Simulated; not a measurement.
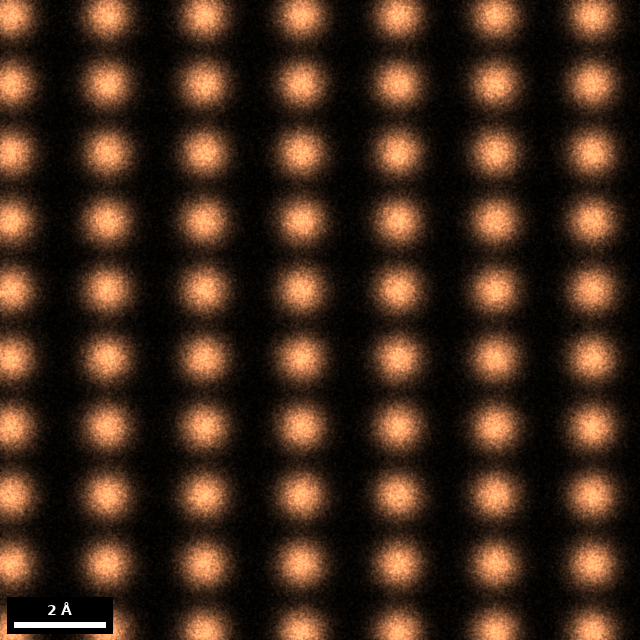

An image along [110] of one of the structures below (computed or model cells, partly hypothetical, each in its standard cell). Simulation: incoherent imaging, intensity Z^1.7 per atom, probe width 0.75 Å, thin sample. Shot noise was added.

A. HfTe2
Space group P-3m1 (No. 164). a = 3.982 Å, b = 3.982 Å, c = 7.171 Å, α = 90.00°, β = 90.00°, γ = 120.00°
```csv
atom,site,symmetry,x,y,z
Hf,1a,-3m.,0.0000,0.0000,0.0000
Te,2d,3m.,0.3333,0.6667,0.2466
```

B. Ru
Space group Fm-3m (No. 225). a = 3.780 Å, b = 3.780 Å, c = 3.780 Å, α = 90.00°, β = 90.00°, γ = 90.00°
```csv
atom,site,symmetry,x,y,z
Ru,4a,m-3m,0.0000,0.0000,0.0000
```

C. Cu
Space group P6_3/mmc (No. 194). a = 2.531 Å, b = 2.531 Å, c = 4.128 Å, α = 90.00°, β = 90.00°, γ = 120.00°
| atom | site | symmetry | x | y | z |
| --- | --- | --- | --- | --- | --- |
| Cu | 2d | -6m2 | 0.3333 | 0.6667 | 0.7500 |

D. Ru
Space group Im-3m (No. 229). a = 3.000 Å, b = 3.000 Å, c = 3.000 Å, α = 90.00°, β = 90.00°, γ = 90.00°
```
atom  site  symmetry       x       y       z
  Ru    2a      m-3m  0.0000  0.0000  0.0000
```

Which of them gives this image?

D, Ru. Along [110] the projected cells are A 3.45 × 7.17 Å, 90°; B 2.31 × 2.31 Å, 109°; C 2.19 × 4.13 Å, 90°; D 1.50 × 2.12 Å, 90°. The image repeats as D does.

Structure D: the input geometry of an electronic-structure calculation (not necessarily at equilibrium); the starting structure was generated, so it need not be a known form of this composition.

Cost: 4 timed runs behind this took 0.57 to 17 s of wall time each, on 2 threads of AMD EPYC 9R45 (Zen 5), where recorded. Launch command of the longest: `dft run input.yaml --threads 2 --pin off --max-ram 2662MiB --backend cpu --events-out ev --progress --plain --runs-dir out`. Some hosts were shared, so the times are rough. The program was a development build.
